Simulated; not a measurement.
System: zincblende LiH, space group F-43m, 2 atoms in the primitive cell, relaxed with r2SCAN; cubic a = 4.290 Å. Starting point: PBE, built-in PAW set, no spin polarisation, no spin-orbit coupling, 6×6×6 k mesh, 420 eV cutoff, fixed occupations. Many-body step: G0W0 with empty bands 58, screening cutoff 120 eV and frequency treatment contour deformation.

In PBE the smallest gap over these k points is 4.29 eV, with direct gaps of 5.27 eV at L, 6.96 eV at (0.17, −0.50, −0.33) and 7.53 eV at X.

What does G0W0 give?

Over the k points that were corrected, the smallest gap goes from 4.29 eV in PBE ((0.17, −0.50, −0.33) to L) to 6.38 eV in G0W0 ((0.17, −0.50, −0.33) to L), a change of +2.09 eV (+49 %). Counted from the valence top, the lowest empty level moves by +2.09 eV at L, +2.18 eV at (0.17, −0.50, −0.33) and +2.17 eV at X; over the 7 points that were corrected the shifts run from +2.09 to +2.19 eV: a spread of 0.10 eV on a mean of 2.16 eV, so one scissor shift describes this level well. The quasiparticle weight (renormalisation factor) lies between 0.74 and 0.81 for the top filled and first empty levels.

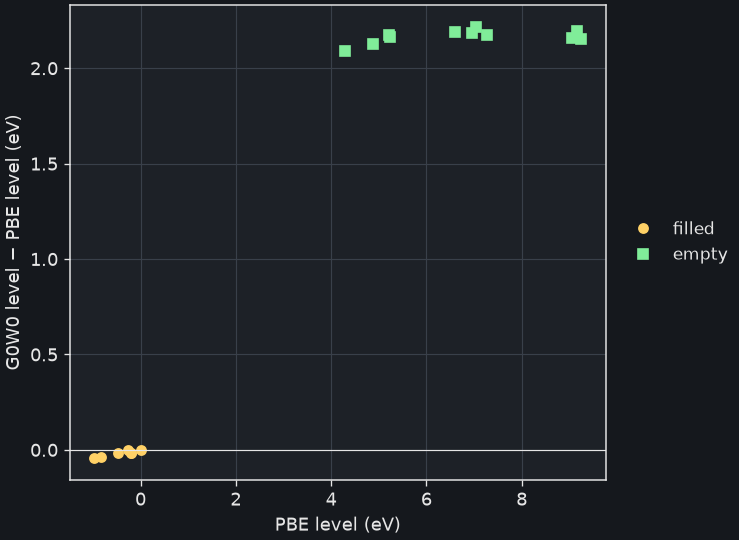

Change of each level from PBE to G0W0 against its PBE energy, both sets counted from their own valence top.

| k point | PBE direct gap (eV) | G0W0 direct gap (eV) |
| --- | --- | --- |
| L | 5.27 | 7.40 |
| (0.17, −0.50, −0.33) | 6.96 | 9.14 |
| X | 7.53 | 9.70 |

The k mesh is coarse (spacing up to 0.42 Å⁻¹), so the values aren't converged. The usual form of LiH is rocksalt. Bands, cutoffs and mesh are finite, so these values aren't at the basis limit.

Time and hardware: the run behind this (2 atoms in its input) took 3.1 s on 2 threads of AMD EPYC 9R45 (Zen 5), with a peak memory of 0.34 GiB. Launch command: `dft run input.yaml --threads 2 --pin off --max-ram 2211MiB --backend cpu --events-out ev --progress --plain --runs-dir out`. The host was shared with other jobs. The program was a development build.
